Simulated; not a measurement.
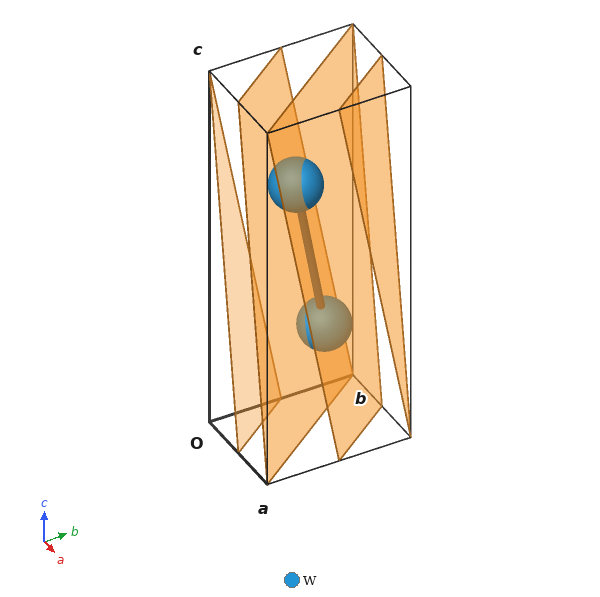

Every member of one family of equally spaced planes, hx + ky + lz = a whole number, that cuts the unit cell is shaded (one member passes through the origin O, touching the cell only at an edge or corner). Crystal: W, coordinates from a relaxation with DFT, PBE, plane waves (420 eV) with PAW, scalar-relativistic; the starting structure was generated, so it need not be a known form of this composition. Symmetry computed with spglib at a tolerance of 0.002 Å; standard conventional cell.

a = 2.777 Å, b = 2.777 Å, c = 4.948 Å, α = 90.00°, β = 90.00°, γ = 120.00°.

> What are the Miller indices?

(2 2 1), in four indices (2 2 −4 1); the opposite sign names the same planes. The member next to the origin meets the axes a at 1/2, b at 1/2, c at 1.

> What is the spacing?

d = 0.688 Å.

> Which atoms of the cell lie in these planes (within 0.03 Å)?

No atom.

> The space group is No. 194, P6_3/mmc. How many reflections hkl are equivalent to this one (itself included), and does it occur?

12 reflections are equivalent in the Laue class 6/mmm. The reflection is systematically absent, by a glide plane.

Run time: the PBE relaxation behind this (2 atoms in its input) took 27 s (wall time) on one thread of Intel Xeon Platinum 8259CL (Skylake/Cascade Lake). Command: `dft run input.yaml --threads 1 --pin off --max-ram 3584MiB --backend cpu --events-out ev --progress --plain --runs-dir out`. The host was shared, so the time is rough. The program was a development build.
